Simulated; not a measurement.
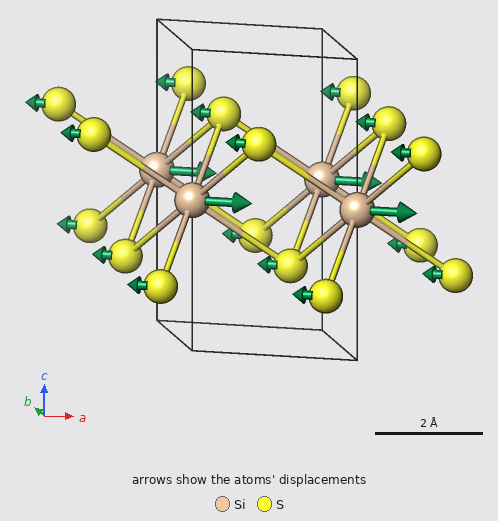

One vibrational mode of solid SiS2 (a generated structure) at the zone centre. The green arrows give the relative displacements of the atoms. Style: ball-and-stick. Shown: the cell of the calculation, from a free direction.

Computed with DFT PBE+D3(BJ), scalar-relativistic, plane waves, PAW. (plane-wave cutoff 420 eV; k-point mesh 12 × 12 × 6; occupations fixed; no spin polarisation)

Frequencies are those without the non-analytic (LO–TO) term.

**Give the symmetry, activity and frequency of this mode.**

This is the E_u mode (doubly degenerate; one member of the set is drawn) at 354 cm⁻¹, optical level 2 of 4, counted from below, infrared-active by symmetry. The Si sublattice moves against the S sublattice, along a; the kinetic energy is shared as Si 70 %, S 30 %. Its infrared intensity is 42 (D/Å)²/amu for the set.

The PBE+D3(BJ) phonon run behind this took 5.8 min (wall time) on one thread of Intel Xeon Platinum 8488C (Sapphire Rapids), with a peak memory of 0.99 GiB. The host was shared, and the program was a development build.
